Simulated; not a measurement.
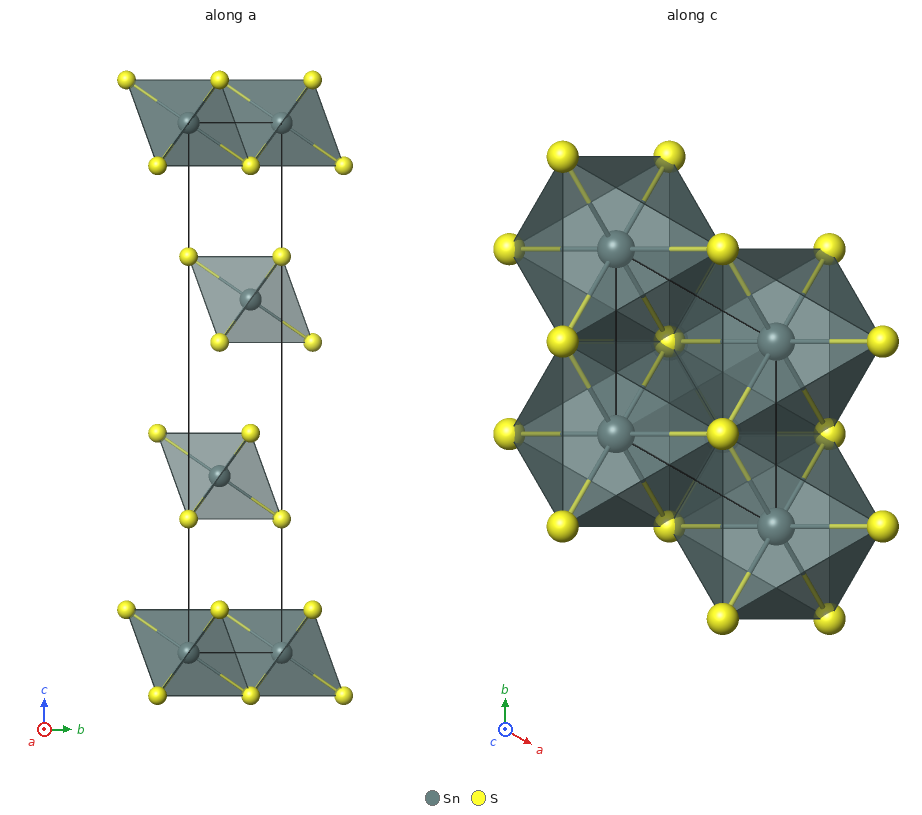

A polyhedral rendering, viewed along the a axis and along the c axis. The edges of the conventional unit cell are marked. Some neighbours outside the box are added.

SnS₂, space group R-3m (No. 166), a = 3.66 Å, b = 3.66 Å, c = 18.05 Å, α = 90.00°, β = 90.00°, γ = 120.00°.

The numbers come from G0W0 on PBE, plane waves, norm-conserving pseudopotentials, using a 980 eV plane-wave basis, k-points about 0.50 Å⁻¹ apart, no spin polarisation.

What is the electronic character?

A semiconductor with a GW gap of 2.05 eV on the k-mesh; by the Kohn–Sham levels that the GW step starts from, with a gap of 1.20 eV, indirect; the smallest direct gap is 1.29 eV.

Starting structure: a structure type filled with these elements by a generator (whether the compound takes this form wasn't checked). Earlier steps of the study may have refined or changed the cell and positions. The program was used for an electronic-structure calculation on it.

Time and hardware: the run behind this (3 atoms in its input) took 11 min of wall time on 2 threads of Arm Neoverse N1, with a peak memory of 1.1 GiB. The host was shared, so the time is rough. The program was a development build.
